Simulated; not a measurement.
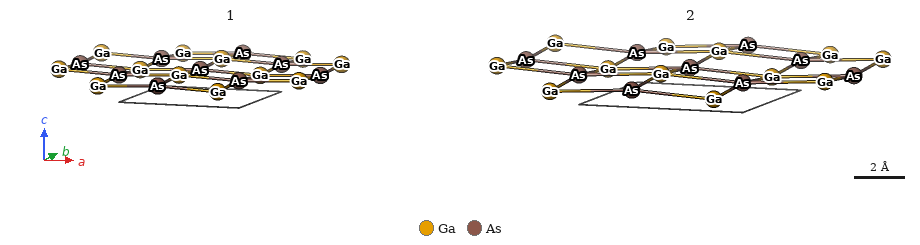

Two geometries of a free-standing layer of GaAs (a generated structure, set up in P4/nmm) (coarse preliminary run), drawn at one scale. One is the start of a relaxation, the other its converged end. A ball-and-stick model of the cell of the calculation, outlined in the plane, without the vacuum, seen slightly off an axis.

All numbers below come from DFT PBE, scalar-relativistic, plane waves, PAW. (plane-wave cutoff 420 eV; k-point mesh 4 × 4 × 1; occupations gaussian; smearing width 0.1 eV; no spin polarisation; cell and atoms relaxed; force threshold 0.04 eV/Å; at most 70 steps)

Question: Which of the two is the end point?

Answer: Structure 1 is the relaxed one. The energy falls by 1367 meV per atom in 10 accepted moves (11 points after the start). Largest force component: 0.17 eV/Å at the start, 0.0051 eV/Å at the end. The SCF was repeated once at an unchanged geometry on a basis and grid sized afresh for the cell, which shifted the energy by 1.0 meV per atom at most. The largest moves, 0.098 Å, are those of Ga atoms. As stays in place. In the plane the drawn cell goes a 7.046 → 5.160 Å (−26.8 %), b 7.046 → 5.160 Å (−26.8 %). Among the contacts that change: As–Ga 3.529 → 2.583 Å. The program noted that it reset the height of the cell.

The PBE cell relaxation behind this (4 atoms in its input) took 4.1 min (wall time) on one thread of Arm Neoverse V2, with a peak memory of 1 GiB. The command was `dft run input.yaml --threads 1 --pin off --max-ram 2560MiB --backend cpu --events-out ev --progress --plain --runs-dir out`. The host was shared, and the program was a development build.
